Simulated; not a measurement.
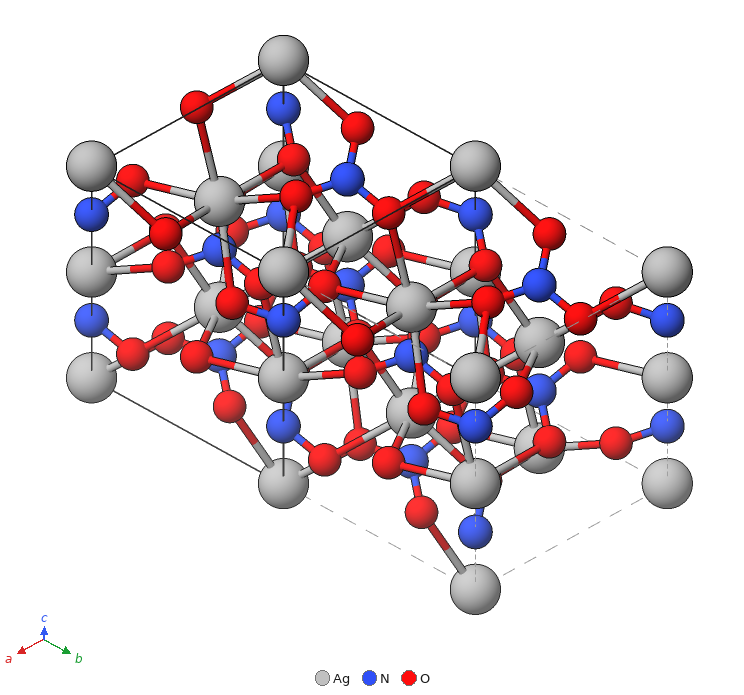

Shown here is a ball-and-stick view of the crystal, taken along [111]. The structure is repeated 1×2×1 times; solid lines mark one conventional unit cell.

The box has a = 5.16 Å, b = 5.16 Å, c = 16.58 Å, α = 90.00°, β = 90.00°, γ = 120.00°.

Bonding distances used: Ag–O up to 2.74 Å, N–O up to 1.59 Å (cut-off distances).

The composition is AgNO3.

Q: Identify the Bravais lattice.

A: Rhombohedral (trigonal R) lattice; the crystal system is trigonal.

Q: What lies around Ag?

A: Each Ag has six O in a distorted octahedral arrangement at about 2.4 to 2.5 Å.

Q: What lies around O?

A: Two Ag and one N (about 2.4 to 2.5 Å to Ag, 1.3 Å to N).

Q: What is the topology of the bonding, in broad terms?

A: The bonds build a three-dimensional framework.

Provenance: a structure as deposited in the Crystallography Open Database. Earlier steps of the study may have refined or changed the cell and positions. It went into a calculation with the program.

Time and hardware: the run behind this (10 atoms in its input) took 1.9 min on one thread of AMD EPYC 9R45 (Zen 5), with a peak memory of 1.1 GiB. The host was shared, and the program was a development build.
